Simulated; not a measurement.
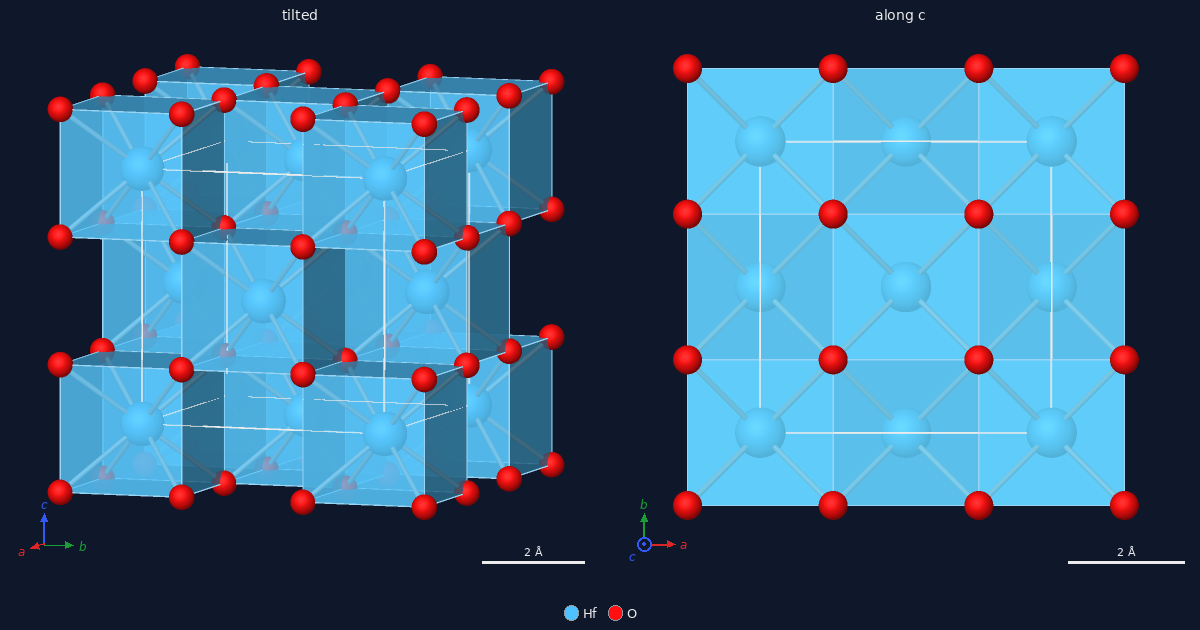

Structure drawing (polyhedral), viewed slightly off an axis and along the c axis. Thin lines show the conventional unit cell, with boundary atoms drawn in all their periodic places. A few atoms beyond the faces are included.

HfO₂, fluorite (CaF₂ type), space group Fm-3m (No. 225), a = 5.058 Å, b = 5.058 Å, c = 5.058 Å, α = 90.00°, β = 90.00°, γ = 90.00°. Provenance: a structure type filled with these elements by a generator (whether the compound takes this form wasn't checked). Earlier steps of the study may have refined or changed the cell and positions. It went into a calculation with the program.

This one geometry was computed with an electronic-structure code (DFT, plane waves, PAW) at three levels of theory: PBE, HSE06 and r2SCAN. It was relaxed beforehand with r2SCAN.

Q: Which level gives the highest pressure at this volume, and what does that say about its equilibrium volume?

A: Highest: PBE (6.0 GPa), which points to the largest equilibrium volume. Lowest, with the smallest volume: HSE06 (-0.4 GPa) and r2SCAN (0.0 GPa). Levels within 0.5 GPa of each other can't be told apart.

Q: How does the band gap change with the level of theory?

A: PBE: a gap of 3.80 eV, direct; r2SCAN: a gap of 4.30 eV, direct; HSE06: a gap of 5.41 eV, direct.

Q: Collect the results in a table.

A:
| level | cutoff (eV) | k-mesh of the run's cell | gap (eV) | pressure (GPa) |
| --- | --- | --- | --- | --- |
| PBE | 420 | 8×8×8 | 3.80 | 6.0 |
| HSE06 | 420 | 6×6×6 | 5.41 | -0.4 |
| r2SCAN | 500 | 8×8×8 | 4.30 | 0.0 |

Gaps are taken on the k-mesh, the band path or extra points of each run.

Wall times with 3 atoms in the input: PBE single point, 1.2 s; r2SCAN single point, 2.5 s; HSE06 single point, 46 s. They ran on 4 threads of Intel Xeon at 2.7 GHz. Launch command: `dft run input.yaml --threads 4 --pin off --max-ram 4608MiB --backend cpu --events-out ev --progress --plain --runs-dir out`. The times give a sense of scale, and aren't a controlled comparison. The hosts were shared, and the program was a development build.
